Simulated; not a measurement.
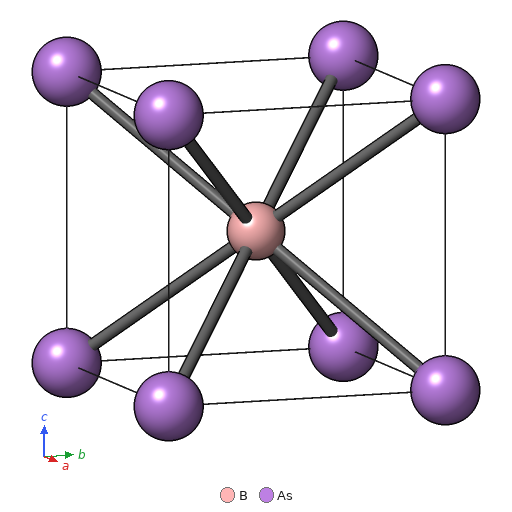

System: BAs, space group Pm-3m (No. 221) (cell built by us, not taken from a database). The picture shows the conventional cell.

The given structure:
```cif
data_structure
_symmetry_space_group_name_H-M 'P 1'
_symmetry_Int_Tables_number 1
_cell_length_a 2.9344
_cell_length_b 2.9344
_cell_length_c 2.9344
_cell_angle_alpha 90.000
_cell_angle_beta 90.000
_cell_angle_gamma 90.000
_cell_volume 25.27
loop_
_atom_site_label
_atom_site_type_symbol
_atom_site_fract_x
_atom_site_fract_y
_atom_site_fract_z
_atom_site_occupancy
B1 B 0.50000 0.50000 0.50000 1
As1 As 0.00000 0.00000 0.00000 1
```

Calculation: plane-wave DFT, no spin polarisation; energies at scaled volumes of the given cell, shape and fractions fixed, counted from the fit's minimum, third-order Birch-Murnaghan fit. Level: PBE.

k mesh 9×9×9; occupations Fermi–Dirac; smearing width 0.05 eV; potentials built-in PAW; wave cutoff 420 eV; density cutoff 1680 eV.

Describe the result: the energy and pressure against volume. The volume takes the values 11.88, 12.13, 12.38, 12.63, 12.89, 13.14, 13.39 Å³/atom.

A third-order Birch–Murnaghan fit gives V0 = 12.67 Å³/atom, B0 = 100 GPa and B′ = 4.4. The energy is 17.74 meV/atom at volume 11.88 Å³/atom and 11.52 meV/atom at 13.39 Å³/atom; the lowest computed point is at volume 12.63 Å³/atom (0.06 meV/atom), in a single well. The pressure falls from 7.61 GPa at volume 11.88 Å³/atom to −4.93 GPa at 13.39 Å³/atom, and changes sign near 12.68 Å³/atom.

```tsv
volume (Å³/atom)	energy (meV/atom)	pressure (GPa)
11.88	17.74	7.61
12.13	7.94	4.86
12.38	2.24	2.44
12.63	0.06	0.35
12.89	1.06	-1.59
13.14	4.98	-3.34
13.39	11.52	-4.93
```

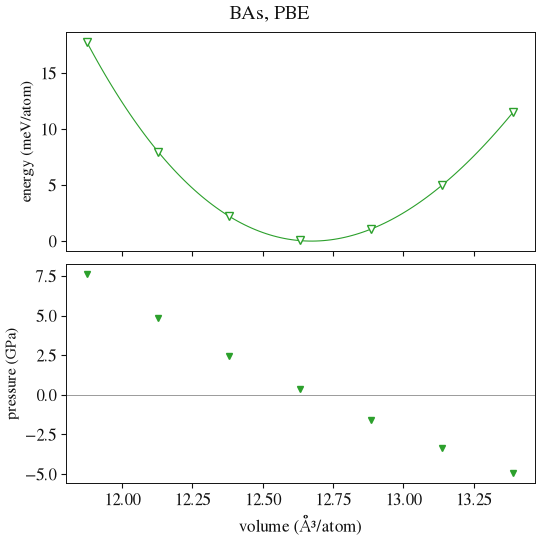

Run time: a run of the PBE equation of state behind this (2 atoms in its input) took 6.5 s of wall time on one thread of Intel Xeon at 2.3 GHz. The host was shared, and the program was a development build.
